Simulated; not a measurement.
# Single-point calculation, with input and output: BAs

The run: single-point calculation of BAs (P6₃/mmc, 4 atoms in the cell). Method and program: DFT, PBEsol, plane waves, PAW, no spin polarisation.

The structure was built on a prototype by a generator. The geometry comes from this level: r2SCAN. It belongs to a series of runs on one base structure; here: scf.occupations = fermi_dirac 0.05.

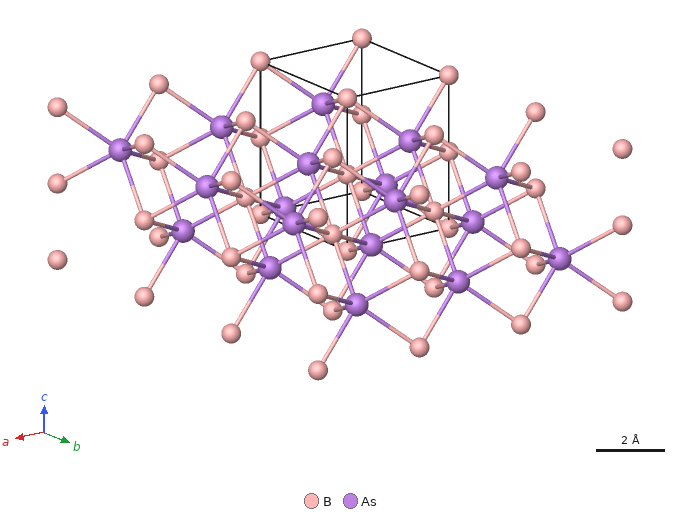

Fig. 1: The structure as given in the input (ball-and-stick view of the cell of the calculation, repeated 3 × 3 × 1, seen at an oblique angle). An atom can appear more than once, as a periodic image.

Key numbers

- outcome: converged
- space group (tolerance 0.01 Å): P6₃/mmc (194)
- electrons treated: 36
- free energy: −9927.8349 eV
- Fermi energy: 12.704 eV
- band gap: none (metallic)
- pressure: −2.72 GPa
- largest force (length of the vector): under 0.001 eV/Å
- hardware: 4 threads of Arm Neoverse V1, 112 GiB of memory available, shared host
- wall time: 2.1 s (CPU time 4.5 s)
- peak memory: 0.32 GiB

Notes

Settings noted for this run: scf.occupations = fermi_dirac 0.05.

Input
```yaml
crystal:
  lattice:
    - [3.2550128174, 0.0, 0.0]
    - [-1.6275064087, 2.8189237895, 0.0]
    - [0.0, 0.0, 5.4210204988]
  atoms:
    - { symbol: B, position: [0.0, 0.0, 0.0] }
    - { symbol: B, position: [0.0, 0.0, 0.5] }
    - { symbol: As, position: [0.3333333333, 0.6666666667, 0.25] }
    - { symbol: As, position: [0.6666666667, 0.3333333333, 0.75] }
kpoints:
  mp_grid: { grid: [6, 6, 4] }
hamiltonian:
  xc: pbesol
scf:
  occupations: { method: fermi_dirac, width: 0.05 }
  n_extra_bands: 5
output:
  forces: true
  stress: true
  eigenvalues: true
```

Command:
```bash
dft run input.yaml --threads 4 --pin off --max-ram 3686MiB --backend cpu --events-out ev --progress --plain --runs-dir out
```

What the program printed
```
scf.n_extra_bands = 5 over 18 filled bands (N_el = 36.0): the run solves 23 bands
Engine: dft, aarch64-unknown-linux-gnu
Pseudopotentials: kind: paw
Pseudopotential: B, paw, valence charge 3, recommended cutoff 420 eV (normal), B.paw
Pseudopotential: As, paw, valence charge 15, recommended cutoff 420 eV (normal), As.paw
Functional definition: PBEsol
  exchange = pbesol_x
  correlation = pbesol_c
Crystal: 4 atoms, lattice volume = 49.741 Å³
Basis set: ecut = 420 eV, 991 PW (Γ), exchange–correlation on 48×48×80 points (8 copies of the dense FFT grid, shifted against one another)
Bands: 23, of which v1, the nominal top of the filled ones, is band 18 counted from 1 (17 counted from 0)
Symmetry: 24 space group operations
Space group: P63/mmc (ITA 194), of the structure as read, at distance tolerance 3.7e-5 Å
k-points: 21 of 144
Non-local potential: B, projectors of the file, l = 0: 2, l = 1: 2, l = 2: 1
Non-local potential: As, projectors of the file, l = 0: 2, l = 1: 2, l = 2: 3, l = 3: 1
PAW form: soft (Blöchl's): semilocal exchange-correlation on the pseudo side does not see the compensation charge
PAW frozen core: B, regenerated for the run's functional, and the local potential with it (the file was generated under x = pbe(κ = 0.804, μ = 0.2195149727645171), c = pbe(β = 0.06672455060314922))
PAW frozen core: As, regenerated for the run's functional, and the local potential with it (the file was generated under x = pbe(κ = 0.804, μ = 0.2195149727645171), c = pbe(β = 0.06672455060314922))
PAW one-centre angular grid: B, 110 points (default); XC on 64 Gauss nodes
PAW one-centre angular grid: As, 590 points (default); XC on 64 Gauss nodes
Initial density: superposition of atomic densities (neutral atoms: chi_scale 0, normalization atom), corrected by the library's trained network
Initial wavefunctions: pseudopotential atomic-orbital guess
Functional: x = pbesol(κ = 0.804, μ = 0.12345679012345678), c = pbesol(β = 0.046)
SCF iter   1: F=—  HF=-9927.836634 eV  |F-HF|=—  |Δ(HF+E_count)|=         —  Δρ=4.01e-3  dr2=6.17e-3  ethr=1.77e-3  ⟨swp⟩=5.3  Hψ=1981  notcnv=0
preconditioner: auto → Resta (q_TF=auto, 2.585 Å⁻¹)  ε∞=5.6  [insulator: Δε(μ)=0.164 eV  Ē_g=9.821 eV  σ=0.050 eV  W_gap=0.63  n_scr=22 (ndim 8)  ℏωp=21.1 eV  f_vac=0.000  D(μ)=0.78/eV (n_scr^D=2)  ε∞_Penn≈5.6]
SCF iter   2: F=—  HF=-9927.835150 eV  |F-HF|=—  |Δ(HF+E_count)|=   1.48e-3  Δρ=2.13e-3  dr2=1.52e-3  ethr=1.71e-5  ⟨swp⟩=1.7  Hψ=725  notcnv=0
SCF iter   3: F=—  HF=-9927.834920 eV  |F-HF|=—  |Δ(HF+E_count)|=   2.29e-4  Δρ=3.63e-4  dr2=4.50e-5  ethr=4.23e-6  ⟨swp⟩=2.4  Hψ=705  notcnv=0
SCF iter   4: F=—  HF=-9927.834918 eV  |F-HF|=—  |Δ(HF+E_count)|=   2.42e-6  Δρ=3.75e-5  dr2=5.76e-7  ethr=1.25e-7  ⟨swp⟩=2.3  Hψ=699  notcnv=0
SCF iter   5: F=—  HF=-9927.834918 eV  |F-HF|=—  |Δ(HF+E_count)|=   3.95e-7  Δρ=2.02e-5  dr2=2.86e-7  ethr=1.60e-9  ⟨swp⟩=2.0  Hψ=853  notcnv=0
SCF iter   6: F=-9927.834918 eV  HF=-9927.834918 eV  |F-HF|=4.23e-9  |Δ(HF+E_count)|=   5.59e-7  Δρ=5.14e-6  dr2=1.11e-8  ethr=2.78e-10  ⟨swp⟩=3.3  Hψ=1954  notcnv=0
SCF 1 converged in 6 iterations: F = -9927.834918 eV  dr2 = 1.11e-8
  greatest PAW one-centre occupation: 0.999 electrons in one spin orbital (limit 2), on the As atom at site 3 (counted from 0), in its partial waves of l = 2
```

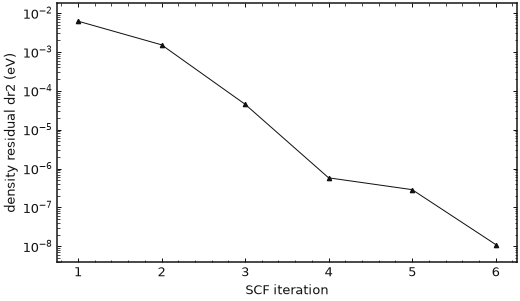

Fig. 2: Convergence of the self-consistent field: density residual dr2 against the SCF iteration. The residual falls at every step.

```
SCF converged after 6 iterations
Free energy (F): -9927.834918 eV
Harris-Foulkes:  -9927.834918 eV  (|F-HF|=4.23e-9)
Internal energy: -9927.828323 eV  (E = F + TS)
E sigma→0 (E₀):  -9927.831621 eV
Entropy (-TS):   -0.006595 eV (-1.649 meV/atom)
Fermi energy:    12.703683 eV
--- Per-component energies (eV) ---
  E_band       = -367.043924
  E_kinetic    = 294.365585
  E_local      = -3064.079270  (includes V_loc(G=0)·N_el)
  E_nonlocal   = -1309.630258
  E_hartree    = 1745.155005
  E_xc         = -220.170556
  E_vxc        = -233.304750  (∫ρ·V_xc dr)
  E_paw        = -3737.590482  (= ΣΔE_a)
  E_vpaw       = 455.294688  (= ΣTr[D̂ρ^β])
  E_aug_tail   = 0.000014  (compensation charges beyond the density's cutoff)
  E_ewald      = -3637.840641
  E_core_change = 1.962279  (= ΣΔE_core)
  E_smearing   = -0.006595  (= −TS)
  E_closure    = 0.000000  (closes the sum)
  Σ components = -9927.834918   (vs F -9927.834918, Δ=0.00e0)
--- Forces (eV/Å), atoms counted from 1 ---
  atom   1  B     -0.00000000    -0.00000000     0.00000000
  atom   2  B     -0.00000000    -0.00000000     0.00000000
  atom   3  As    -0.00000000     0.00000000     0.00000000
  atom   4  As     0.00000000    -0.00000000     0.00000000
  max |Σ_I F_I| component: 4.63e-18 eV/Å
--- Stress (GPa, compression-positive) ---
       -4.225843      -0.000000       0.000000
       -0.000000      -4.225843       0.000000
        0.000000       0.000000       0.289933
  P = ⅓ Tr σ = -2.7206 GPa (-27.206 kbar)
--- Band table (eV; the first three rows and the last of 21) ---
  k-point 0: bands = ["-23.4012", "-23.4012", "-23.3996", "-23.3996", "-23.3954", "-23.3936", "-23.3936", "-23.3924", "-23.3851", "-23.3851", "-3.2810", "0.2390", "2.9076", "11.9611", "11.9611", "12.8009", "14.0073", "14.0073", "14.9788", "15.2707", "15.2707", "16.1294", "18.5912"]
  k-point 1: bands = ["-23.4017", "-23.4017", "-23.4003", "-23.4003", "-23.3950", "-23.3929", "-23.3917", "-23.3917", "-23.3859", "-23.3859", "-2.9963", "-0.8370", "4.5222", "10.6395", "12.1746", "12.1746", "13.5481", "13.5481", "15.5615", "15.6706", "15.6706", "16.0919", "17.8201"]
  k-point 2: bands = ["-23.4014", "-23.4014", "-23.4014", "-23.4014", "-23.3939", "-23.3939", "-23.3883", "-23.3883", "-23.3883", "-23.3883", "-2.1549", "-2.1549", "7.4126", "7.4126", "12.7670", "12.7670", "12.7670", "12.7670", "15.9271", "15.9271", "16.5927", "16.5927", "16.5927"]
  k-point 20: bands = ["-23.3982", "-23.3982", "-23.3952", "-23.3952", "-23.3934", "-23.3934", "-23.3911", "-23.3911", "-23.3807", "-23.3807", "1.7919", "1.7919", "4.2441", "4.2441", "5.8333", "5.8333", "12.5778", "12.5778", "13.1136", "13.1136", "14.7947", "14.7947", "21.2089"]
```
